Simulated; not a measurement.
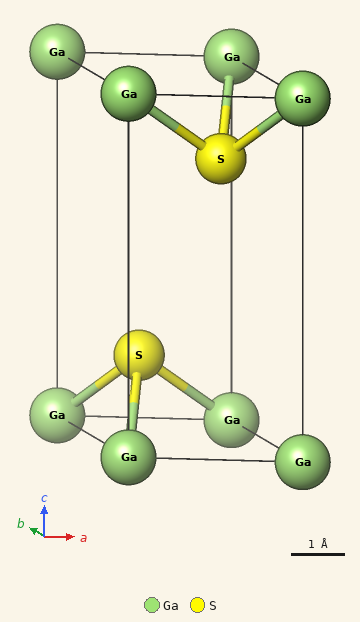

Figure 1. The input geometry (ball-and-stick view of the cell of the calculation, seen slightly off an axis). An atom can appear more than once, as a periodic image. Near neighbours in the periodic cell (some may lie outside the picture): Ga has 6 S at 2.45 Å; S has 3 Ga at 2.45 Å.

GaS$_{2}$: band-structure calculation

GaS$_{2}$ (3 atoms in the cell), computed with DFT PBE, scalar-relativistic, plane waves, PAW, no spin polarisation.

The structure was made by a generator, so it may or may not be a known phase. Figures and captions count atoms from 1; the log counts them from 0 in places.

What the program printed:
```
scf.n_extra_bands = 7 over 13 filled bands (N_el = 25.0): the run solves 20 bands
Engine: dft, x86_64-unknown-linux-gnu
Pseudopotentials: kind: paw
Pseudopotential: Ga, paw, valence charge 13, recommended cutoff 420 eV (normal), Ga.paw
Pseudopotential: S, paw, valence charge 6, recommended cutoff 420 eV (normal), S.paw
Functional definition: PBE
  parameter kappa = 0.804
  parameter beta = 0.06672455060314922
  exchange = pbe_x(kappa = kappa, mu = beta*pi^2/3)
  correlation = pbe_c(beta = beta)
Crystal: 3 atoms, lattice volume = 70.102 Å³
Basis set: ecut = 420 eV, 1393 PW (Γ), exchange–correlation on 48×48×100 points (8 copies of the dense FFT grid, shifted against one another)
Bands: 20, of which v1, the nominal top of the filled ones, is band 13 counted from 1 (12 counted from 0)
Symmetry: 12 space group operations
Space group: P-3m1 (ITA 164), of the structure as read, at distance tolerance 4.1e-5 Å
k-points: 266 of 2592
Non-local potential: Ga, projectors of the file, l = 0: 2, l = 1: 2, l = 2: 3, l = 3: 1
Non-local potential: S, projectors of the file, l = 0: 2, l = 1: 2, l = 2: 2
PAW form: soft (Blöchl's): semilocal exchange-correlation on the pseudo side does not see the compensation charge
PAW one-centre angular grid: Ga, 590 points (default); XC on 64 Gauss nodes
PAW one-centre angular grid: S, 110 points (default); XC on 64 Gauss nodes
Initial density: superposition of atomic densities (neutral atoms: chi_scale 0, normalization atom), corrected by the library's trained network
Initial wavefunctions: pseudopotential atomic-orbital guess
Functional: x = pbe(κ = 0.804, μ = 0.2195149727645171), c = pbe(β = 0.06672455060314922)
SCF iter   1: F=—  HF=-5587.605477 eV  |F-HF|=—  |Δ(HF+E_count)|=         —  Δρ=2.74e-3  dr2=4.44e-3  ethr=1.77e-3  ⟨swp⟩=5.8  Hψ=28984  notcnv=0  defer=156
preconditioner: auto → LDOS  [metal: Δε(μ)=0.001 eV  Ē_g=15.624 eV  σ=0.100 eV  W_gap=0.01  n_scr=10 (ndim 8)  ℏωp=22.2 eV  f_vac=0.178  D(μ)=2.65/eV (n_scr^D=24)  β→1.0]
SCF iter   2: F=—  HF=-5587.604694 eV  |F-HF|=—  |Δ(HF+E_count)|=   7.83e-4  Δρ=1.31e-3  dr2=9.60e-4  ethr=1.78e-5  ⟨swp⟩=2.0  Hψ=10758  notcnv=0  defer=240
SCF iter   3: F=—  HF=-5587.604525 eV  |F-HF|=—  |Δ(HF+E_count)|=   1.69e-4  Δρ=7.21e-4  dr2=2.48e-4  ethr=3.84e-6  ⟨swp⟩=2.0  Hψ=8167  notcnv=0  defer=240
SCF iter   4: F=—  HF=-5587.604336 eV  |F-HF|=—  |Δ(HF+E_count)|=   1.89e-4  Δρ=3.11e-4  dr2=6.39e-5  ethr=9.94e-7  ⟨swp⟩=2.5  Hψ=7141  notcnv=0  defer=240
SCF iter   5: F=—  HF=-5587.604181 eV  |F-HF|=—  |Δ(HF+E_count)|=   1.55e-4  Δρ=9.02e-5  dr2=3.79e-6  ethr=2.56e-7  ⟨swp⟩=2.0  Hψ=8142  notcnv=0  defer=240
SCF iter   6: F=—  HF=-5587.604179 eV  |F-HF|=—  |Δ(HF+E_count)|=   2.21e-6  Δρ=2.07e-5  dr2=1.72e-7  ethr=1.52e-8  ⟨swp⟩=2.4  Hψ=8127  notcnv=0  defer=240
SCF iter   7: F=-5587.604178 eV  HF=-5587.604178 eV  |F-HF|=7.91e-11  |Δ(HF+E_count)|=   2.97e-9  Δρ=1.49e-6  dr2=1.42e-9  ethr=4.00e-10  ⟨swp⟩=13.7  Hψ=39301  notcnv=0
SCF 1 converged in 7 iterations: F = -5587.604178 eV  dr2 = 1.42e-9
  greatest PAW one-centre occupation: 0.995 electrons in one spin orbital (limit 2), on the Ga atom at site 0 (counted from 0), in its partial waves of l = 2
NSCF: frozen V_eff on 129 k-points
NSCF: frozen V_eff on 472 k-points
SCF converged after 7 iterations
Free energy (F): -5587.604178 eV
Harris-Foulkes:  -5587.604178 eV  (|F-HF|=7.91e-11)
Internal energy: -5587.590815 eV  (E = F + TS)
E sigma→0 (E₀):  -5587.597497 eV
Entropy (-TS):   -0.013363 eV (-4.454 meV/atom)
Fermi energy:    3.895156 eV
--- Per-component energies (eV) ---
  E_band       = -117.577052
  E_kinetic    = 326.123730
  E_local      = -3473.293776  (includes V_loc(G=0)·N_el)
  E_nonlocal   = 485.937055
  E_hartree    = 1600.945265
  E_xc         = -260.698011
  E_vxc        = -229.615432  (∫ρ·V_xc dr)
  E_paw        = -3193.709207  (= ΣΔE_a)
  E_vpaw       = -428.618506  (= ΣTr[D̂ρ^β])
  E_aug_tail   = -0.000097  (compensation charges beyond the density's cutoff)
  E_ewald      = -1072.895774
  E_smearing   = -0.013363  (= −TS)
  E_closure    = 0.000000  (closes the sum)
  Σ components = -5587.604178   (vs F -5587.604178, Δ=0.00e0)
--- Forces (eV/Å), atoms counted from 1 ---
  atom   1  Ga    -0.00000000     0.00000000     0.00000000
  atom   2  S      0.00000000     0.00000000    -0.00003762
  atom   3  S      0.00000000    -0.00000000     0.00003762
  max |Σ_I F_I| component: 1.05e-30 eV/Å
--- Stress (GPa, compression-positive) ---
        0.000977       0.000000       0.000000
        0.000000       0.000977       0.000000
        0.000000       0.000000       0.019779
  P = ⅓ Tr σ = 0.0072 GPa (0.072 kbar)
--- Band table (eV; the first three rows and the last of 266) ---
  k-point 0: bands = ["-10.1858", "-10.1858", "-10.1402", "-10.0842", "-10.0842", "-9.9419", "-8.4085", "-1.2658", "2.8708", "4.3072", "4.3072", "4.4720", "4.4720", "7.6668", "9.7847", "11.0526", "11.0526", "11.4844", "14.1390", "14.3526"]
  k-point 1: bands = ["-10.1858", "-10.1858", "-10.1402", "-10.0842", "-10.0842", "-9.9397", "-8.4136", "-1.2350", "2.7834", "4.3064", "4.3064", "4.4731", "4.4731", "7.7925", "9.7852", "11.0494", "11.0494", "11.4909", "14.0004", "14.3438"]
  k-point 2: bands = ["-10.1858", "-10.1858", "-10.1400", "-10.0842", "-10.0842", "-9.9342", "-8.4260", "-1.1574", "2.5791", "4.3043", "4.3043", "4.4758", "4.4758", "8.0978", "9.7854", "11.0420", "11.0420", "11.5128", "13.6589", "14.3234"]
  k-point 265: bands = ["-10.3559", "-10.3559", "-10.0960", "-10.0960", "-10.0536", "-7.0736", "-7.0736", "-2.1226", "0.2654", "0.2654", "0.5333", "3.1304", "3.1304", "7.1398", "10.1029", "10.1029", "11.9088", "14.1908", "14.5517", "14.8740"]
--- Löwdin populations: 3 sites ---
  site symbol       q [e]
     0     Ga     12.7700
     1      S      6.0534
     2      S      6.0534
  spilling = 0.004927 (of n_electrons = 25.000000)
--- Bader charges: 3 sites ---
  site symbol  charge [e]  shift [e]
     0     Ga      1.2094     0.0009
     1      S     -0.6047     0.0004
     2      S     -0.6047     0.0004
  estimated error of the sums over rays = 5.4e-4 e
```

File bader_charges.tsv:
```
# site	symbol	x_ang	y_ang	z_ang	partial_charge_e	electrons	volume_ang3	relative_density_drop	shared_charge_e	partial_wave_shift_e
# quadrature_error_electrons = 5.4e-4
0	Ga	0.0000	0.0000	0.0000	1.20944	29.79056	10.54	-	1.20944	0.00087
1	S	0.0000	1.9347	1.5017	-0.60472	16.60472	28.14	-	-0.60472	0.00044
2	S	1.6755	0.9673	5.7072	-0.60472	16.60472	28.14	-	-0.60472	0.00044
```

File populations.tsv:
```
# site	symbol	l	j	q
# orbitals = lowdin
# n_electrons = 25.000000
# spilling = 0.004927
0	Ga	0_4S	-	1.016517
0	Ga	1_4P	-	1.762347
0	Ga	2_3D	-	9.991107
1	S	0_3S	-	1.744038
1	S	1_3P	-	4.309394
2	S	0_3S	-	1.744038
2	S	1_3P	-	4.309394
```

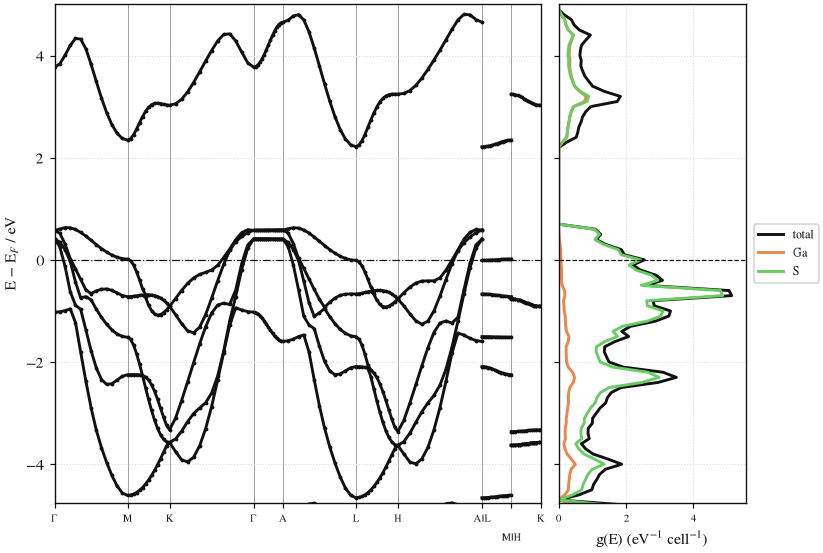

Figure 2. Band structure along Γ–M–K–Γ–A–L–H–A|L–M|H–K and density of states (projected on Löwdin-orthogonalised atomic shells), with energies from the Fermi level. Bands cross the Fermi level: a metal at this level of theory.

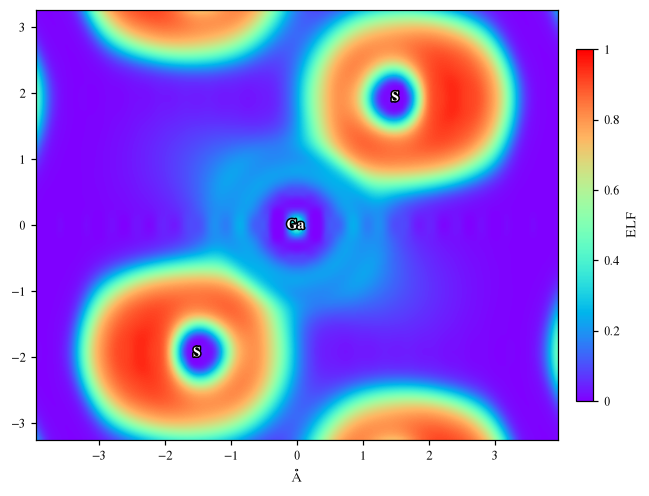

Figure 3. Electron localisation function on the (110) plane of the conventional cell. Ga–S (2.45 Å): the ELF is about 0.60 at the midpoint. The fields are those of the smooth PAW valence density.

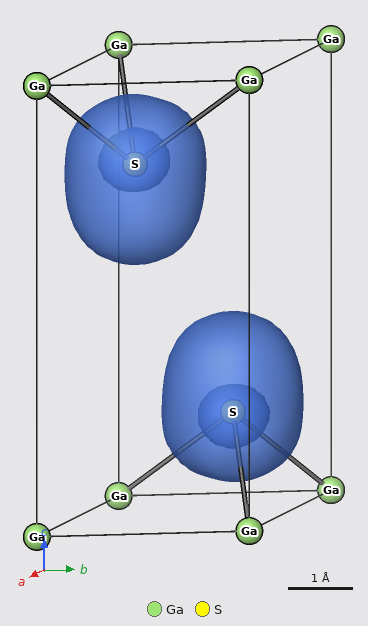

Figure 4. Isosurface of the ELF at 0.7 (blue), seen slightly off an axis. Core shells and regions of very low density are left out. Sticks mark near contacts. The outline is the cell set on symmetry axes. Along the contacts the grid gives the following. Ga–S (2.45 Å): the ELF is about 0.60 at the midpoint.

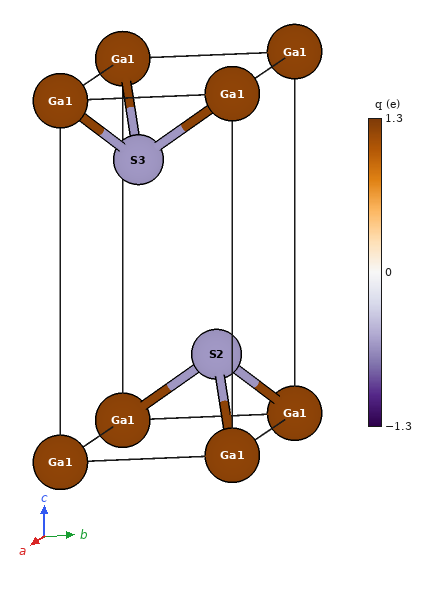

Figure 5. Bader charges, as the colour of each atom (ball-and-stick view of the cell of the calculation, seen slightly off an axis; atoms are numbered from 1 in the order of the input). By element: Ga +1.21 and S −0.60 e.

This output came from the following input.

The input:
```yaml
crystal:
  lattice:
    - [3.3509224464, 0.0, 0.0]
    - [-1.6754612232, 2.9019839647, 0.0]
    - [0.0, 0.0, 7.2089415079]
  atoms:
    - { symbol: Ga, position: [0.0, 0.0, 0.0] }
    - { symbol: S, position: [0.3333333333, 0.6666666667, 0.2083157486] }
    - { symbol: S, position: [0.6666666667, 0.3333333333, 0.7916842514] }
basis:
  ecutwfc: 420
kpoints:
  mp_grid: { grid: [18, 18, 8] }
  band_path:
    path:
      - [[0.0, 0.0, 0.0], [0.5, 0.0, 0.0], [0.33333333, 0.33333333, 0.0], [0.0, 0.0, 0.0], [0.0, 0.0, 0.5], [0.5, 0.0, 0.5], [0.33333333, 0.33333333, 0.5], [0.0, 0.0, 0.5]]
      - [[0.5, 0.0, 0.5], [0.5, 0.0, 0.0]]
      - [[0.33333333, 0.33333333, 0.5], [0.33333333, 0.33333333, 0.0]]
    npoints: 14
hamiltonian:
  xc: pbe
scf:
  occupations: { method: gaussian, width: 0.1 }
  n_extra_bands: 7
output:
  forces: true
  stress: true
  eigenvalues: true
  populations: true
  dos: { projected: true, de: 0.02, nscf_kmesh: { grid: [22, 22, 10] } }
  bader: true
  write_density: true
  write_potential: true
  elf: true
  volumetric_format: npy
```

Launched with:
```bash
dft run input.yaml --threads 1 --pin off --max-ram 2560MiB --backend cpu --events-out ev --progress --plain --runs-dir out
```

Results in brief:

| quantity | value |
| --- | --- |
| outcome | converged |
| space group (tolerance 0.01 Å) | P-3m1 (164) |
| electrons treated | 25 |
| free energy | −5587.6042 eV |
| Fermi energy | 3.895 eV |
| gap on the k-point mesh | none (metallic) |
| pressure | 0.01 GPa |
| largest force (length of the vector) | under 0.001 eV/Å |
| hardware | 1 thread of Intel Xeon (Sapphire Rapids), 64 GiB of memory available, shared host |
| wall time | 50 s |
| peak memory | 0.71 GiB |

The cell holds an odd number of electrons but the run has no spin polarisation.
